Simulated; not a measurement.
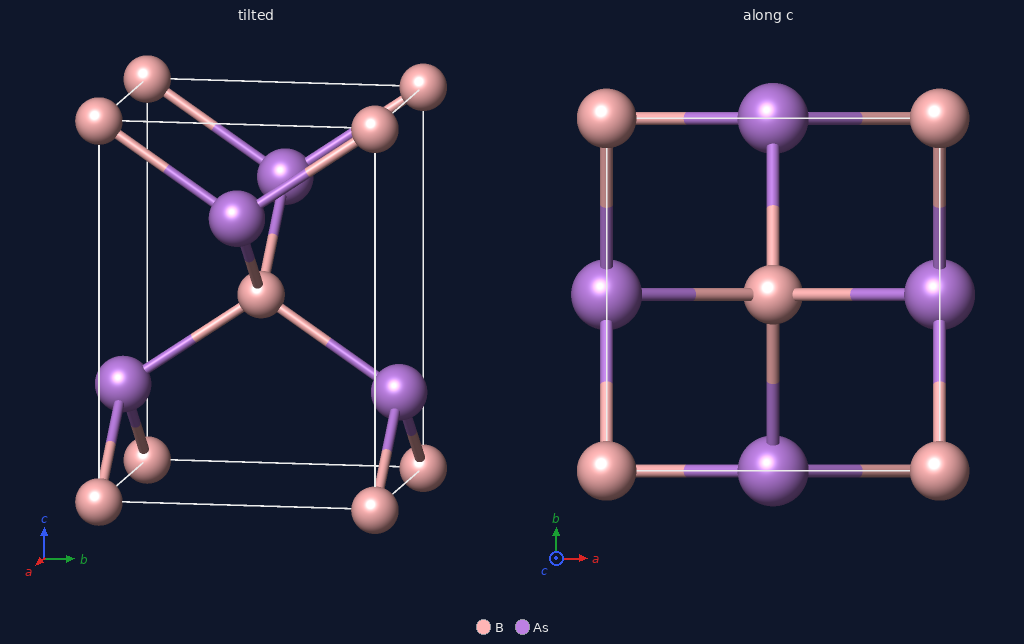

This ball-and-stick model is shown slightly off an axis and along the c axis. The edges of the conventional unit cell are marked.

BAs, space group Imm2 (No. 44), a = 3.287 Å, b = 3.479 Å, c = 4.784 Å, α = 90.00°, β = 90.00°, γ = 90.00°. Its origin is a structure type filled with these elements by a generator (whether the compound takes this form wasn't checked). The cell was then strained or its atoms displaced on purpose. It was the input of a calculation with the program.

This one geometry was computed with an electronic-structure code (DFT, plane waves, PAW) at three levels of theory: HSE06, r2SCAN and PBE. It was relaxed with r2SCAN and then strained.

> Which level gives the highest pressure at this volume, and what does that say about its equilibrium volume?

Highest: PBE (2.5 GPa), which points to the largest equilibrium volume. Lowest, with the smallest volume: HSE06 (-0.7 GPa). Levels within 0.5 GPa of each other can't be told apart.

> How does the band gap change with the level of theory?

PBE: a gap of 0.65 eV, indirect; r2SCAN: a gap of 0.82 eV, indirect; HSE06: a gap of 1.28 eV, indirect.

> Collect the results in a table.

| level | cutoff (eV) | k-mesh of the run's cell | gap (eV) | pressure (GPa) |
| --- | --- | --- | --- | --- |
| HSE06 | 420 | 6×6×6 | 1.28 | -0.7 |
| r2SCAN | 500 | 10×10×10 | 0.82 | 0.4 |
| PBE | 420 | 10×10×10 | 0.65 | 2.5 |

Gaps are taken on the k-mesh, the band path or extra points of each run.

Wall times with 2 atoms in the input: PBE single point, 2.1 s; r2SCAN single point, 5 s; HSE06 single point, 24 s. They ran on 4 threads (processor not recorded). The times give a sense of scale, and aren't a controlled comparison. The program was a development build.
